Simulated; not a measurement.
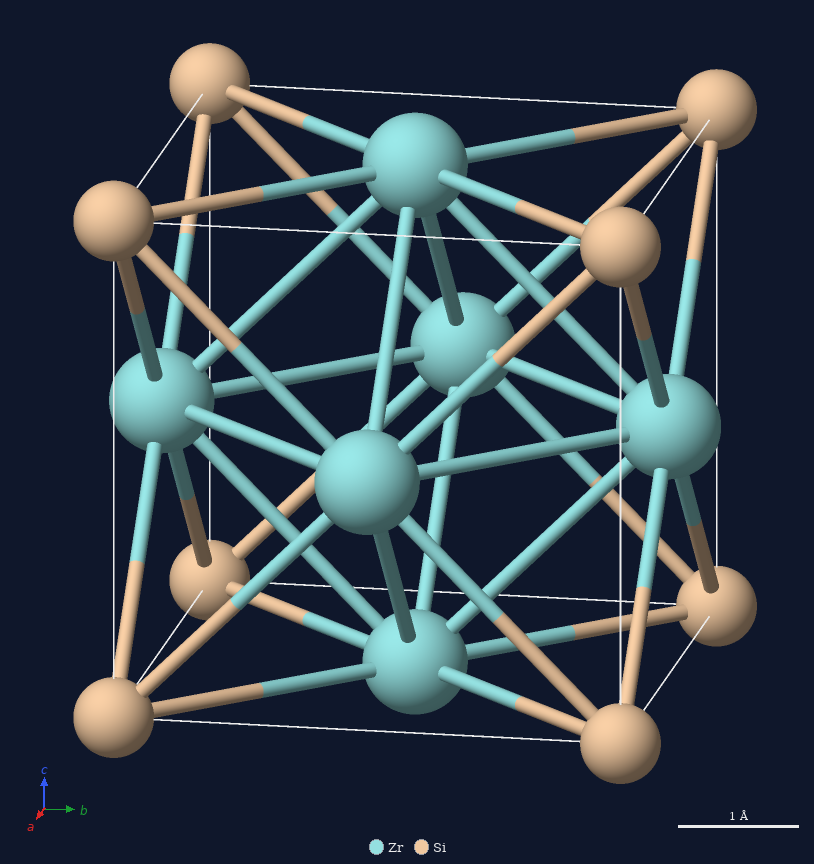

Ball-and-stick representation of a periodic structure, projected slightly off an axis. The conventional unit cell is outlined; an atom on or near a face, edge or corner is repeated at each equivalent position.

Zr₃Si, Cu₃Au (L1₂) type, space group Pm-3m (No. 221), a = 4.308 Å, b = 4.308 Å, c = 4.308 Å, α = 90.00°, β = 90.00°, γ = 90.00°. Provenance: a structure type filled with these elements by a generator (whether the compound takes this form wasn't checked). The cell was then set to another volume. The program was used for an electronic-structure calculation on it.

This one geometry was computed with an electronic-structure code (DFT, plane waves, PAW) at five levels of theory: PBE, PBEsol, LDA, PBE with spin-orbit coupling and r2SCAN.

> Which level gives the highest pressure at this volume, and what does that say about its equilibrium volume?

Highest: PBE (0.0 GPa), PBE with spin-orbit coupling (0.0 GPa) and r2SCAN (-0.3 GPa), which points to the largest equilibrium volume. Lowest, with the smallest volume: LDA (-6.8 GPa). Levels within 0.5 GPa of each other can't be told apart.

> How does the band gap change with the level of theory?

All levels give a metal.

> Collect the results in a table.

| level | cutoff (eV) | k-mesh of the run's cell | gap (eV) | pressure (GPa) |
| --- | --- | --- | --- | --- |
| PBE | 420 | 8×8×8 | metal | 0.0 |
| PBEsol | 420 | 8×8×8 | metal | -4.0 |
| LDA | 420 | 8×8×8 | metal | -6.8 |
| PBE with spin-orbit coupling | 420 | 8×8×8 | metal | 0.0 |
| r2SCAN | 500 | 8×8×8 | metal | -0.3 |

Gaps are taken on the k-mesh, the band path or extra points of each run.

Wall times with 4 atoms in the input: PBE single point, 1.1 s; LDA single point, 1.4 s; PBEsol single point, 1.5 s; r2SCAN single point, 3.4 s; PBE single point with spin-orbit coupling, 11 s. They ran on 2 threads of Intel Xeon Platinum 8488C (Sapphire Rapids). Launch command: `dft run input.yaml --threads 2 --pin off --max-ram 2662MiB --backend cpu --events-out ev --progress --plain --runs-dir out`. Each time covers all that its run computed. The hosts were shared, and the program was a development build.
